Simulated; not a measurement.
TaAgO3

```
CELL_PARAMETERS angstrom
5.50316 0.00000 0.00000
-2.75158 4.76588 0.00000
0.00000 0.00000 13.72305
ATOMIC_POSITIONS crystal
Ag 0.00000 0.00000 0.25000
Ag 0.66667 0.33333 0.58333
Ag 0.33333 0.66667 0.91667
Ag 0.66667 0.33333 0.08333
Ag 0.33333 0.66667 0.41667
Ag 0.00000 0.00000 0.75000
Ta 0.00000 0.00000 0.00002
Ta 0.66667 0.33333 0.33335
Ta 0.33333 0.66667 0.66668
Ta 0.33333 0.66667 0.16668
Ta 0.00000 0.00000 0.50002
Ta 0.66667 0.33333 0.83335
O 0.10584 0.77250 0.08331
O 0.77251 0.10583 0.41664
O 0.43918 0.43917 0.74997
O 0.22750 0.33334 0.08331
O 0.89417 0.66668 0.41664
O 0.56083 0.00001 0.74997
O 0.43918 0.00001 0.24997
O 0.10584 0.33334 0.58331
O 0.77251 0.66668 0.91664
O 0.66666 0.89416 0.08331
O 0.33332 0.22749 0.41664
O 0.99999 0.56082 0.74997
O 0.99999 0.43917 0.24997
O 0.66666 0.77250 0.58331
O 0.33332 0.10583 0.91664
O 0.56083 0.56082 0.24997
O 0.22750 0.89416 0.58331
O 0.89417 0.22749 0.91664
```

Space group R-3c; started from the LiNbO3 prototype, which need not be the ambient phase.

Theory: DFT, r2SCAN+rVV10, plane waves, PAW.

Core electrons are frozen (PAW), and the valence fields are smoothed inside the atomic spheres.

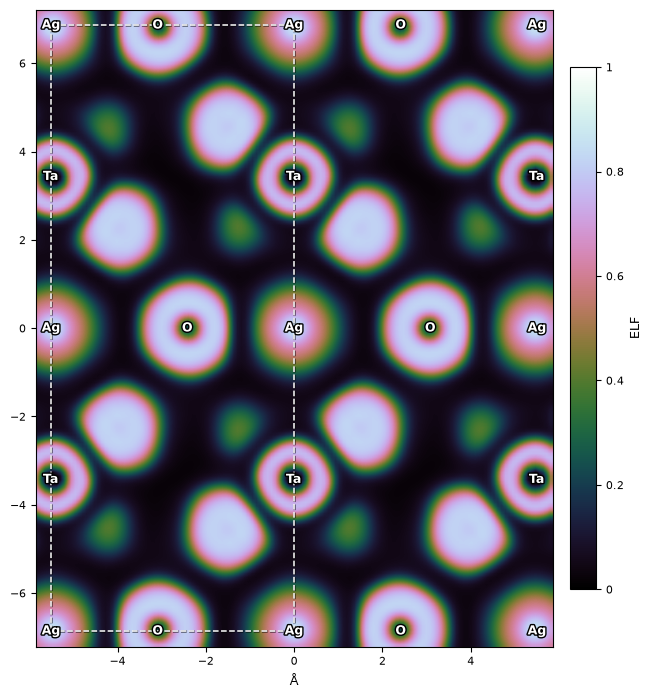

Figure 1. ELF on the (010) plane of the conventional cell.

> What does the map show?

The plane passes through Ag, Ta and O nuclei. Atoms just off the plane (O, 0.5 Å away) can leave unmarked features too. Ag–O (2.42 Å): the ELF is about 0.05 at the midpoint; no shared electron pair shows on this line. The features right at Ag and Ta lie inside the PAW spheres, where the map follows smoothed inner orbitals and isn't to be read closely.

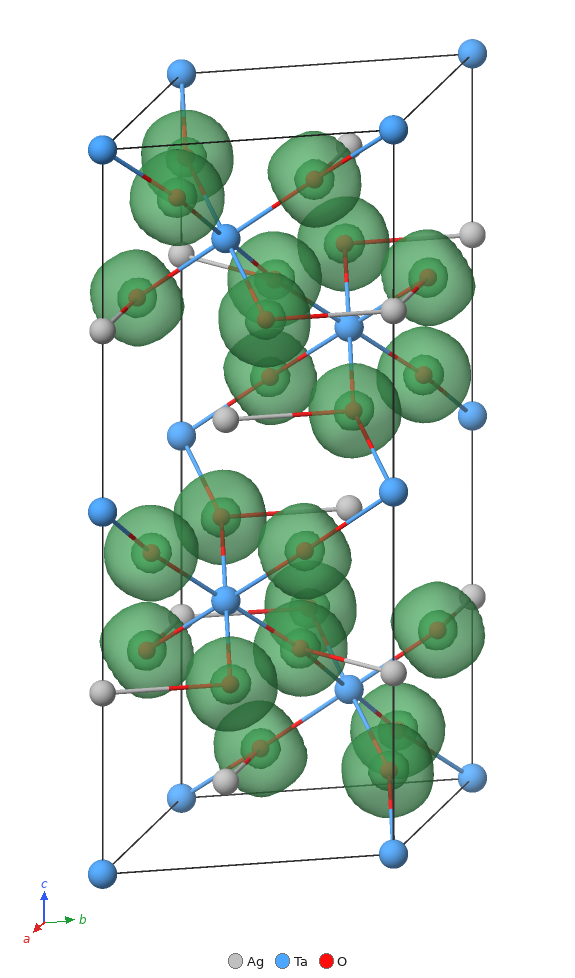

Figure 2. Isosurface of the ELF at 0.7 (green), seen slightly off an axis. Core shells and regions of very low density are left out. Sticks mark near contacts.

> What do the ELF domains correspond to?

The ELF exceeds this value in 18 regions wrapped around O (the valence shell of each), counted in one cell of 30 atoms. Any copies at cell faces, edges or corners count once.


Ta–O (1.99 Å): the ELF peaks at about 0.85 in the valence shell of O, 0.6 Å from its nucleus, and drops to about 0.20 between the two atoms (no shared electron pair shows on this line).

> Metal or insulator at this level of theory?

It is gapped, with a Kohn–Sham gap of 2.3 eV on the k-point mesh (the band edges may lie off the mesh, which would make the gap smaller).

Timing: the r2SCAN+rVV10 single point behind this (10 atoms in its input) took 26 s on 2 threads of AMD EPYC 7R13 (Zen 3), with a peak memory of 1.2 GiB. Launch command: `dft run input.yaml --threads 2 --pin off --max-ram 20275MiB --backend cpu --events-out ev --progress --plain --runs-dir out`. The host was shared, and the program was a development build.
